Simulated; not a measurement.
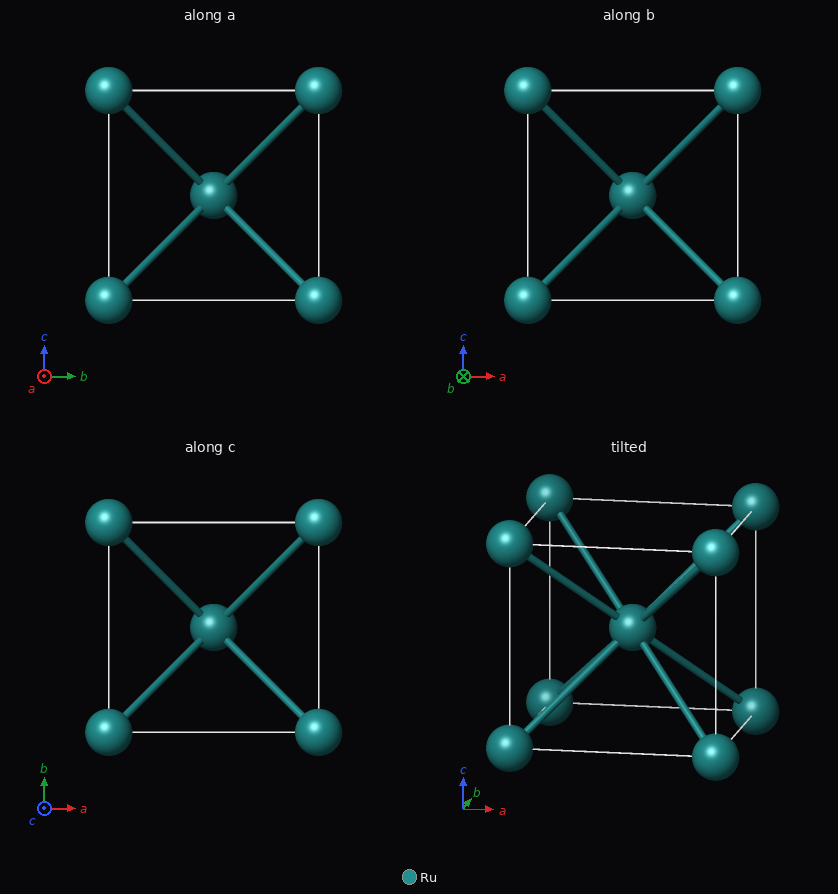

A ball-and-stick rendering, viewed along the a axis, along the b axis, along the c axis and slightly off an axis. The wireframe shows the conventional unit cell.

Lattice parameters: a = 2.9662 Å, b = 2.9662 Å, c = 2.9662 Å, α = 90.000°, β = 90.000°, γ = 90.000°.

Convert the drawing into a CIF in P1 with every atom of the cell.

```cif
data_structure
_symmetry_space_group_name_H-M 'P 1'
_symmetry_Int_Tables_number 1
_cell_length_a 2.9662
_cell_length_b 2.9662
_cell_length_c 2.9662
_cell_angle_alpha 90.000
_cell_angle_beta 90.000
_cell_angle_gamma 90.000
_cell_volume 26.10
loop_
_atom_site_label
_atom_site_type_symbol
_atom_site_fract_x
_atom_site_fract_y
_atom_site_fract_z
_atom_site_occupancy
Ru1 Ru 0.0000 0.0000 0.0000 1
Ru2 Ru 0.5000 0.5000 0.5000 1
```

Source of the structure: a structure type filled with this element by a generator (whether the element takes this form wasn't checked). The cell was then set to another volume. It went into a calculation with the program.

At this level of theory the cell isn't at rest (compressed, at 16 GPa), so its distances can differ from those at equilibrium, the more so the softer the solid.

The HSE06 single point behind this took 11 s of wall time on 4 threads (processor not recorded). The program was a development build.
